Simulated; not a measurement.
Scan of the k-point mesh.
The run: Te (P3_121, 3 atoms in the cell), by DFT, PBE, plane waves (420 eV) with PAW, scalar-relativistic; Fermi–Dirac smearing of 0.05 eV.
ΔE is the free energy less its value at the densest setting, 12×12×8.
Dashed lines or grey bands mark the tolerance: 1 meV/atom.
Values: 2×2×1, 2×2×2, 3×3×2, 4×4×3, 5×5×4, 7×7×5, 9×9×6 and 12×12×8.

How do the results converge (to 1 meV/atom)?

Answer. The free energy is within 1 meV/atom of the densest setting's value from 7×7×5 on. It is off by 66 meV/atom at 2×2×1, 200 meV/atom at 2×2×2, 54 meV/atom at 3×3×2 and 1.7 meV/atom at 5×5×4 (always above it).

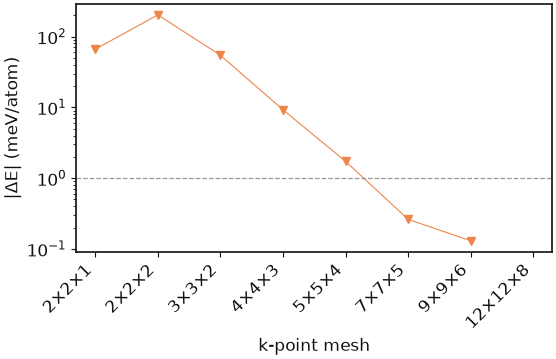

Timing: 8 timed runs behind this (inputs of 3 atoms) needed 0.78 to 47 s of wall time each (median 3.3 s), on one thread of Intel Xeon Platinum 8259CL (Skylake/Cascade Lake). The hosts were shared, and the program was a development build.
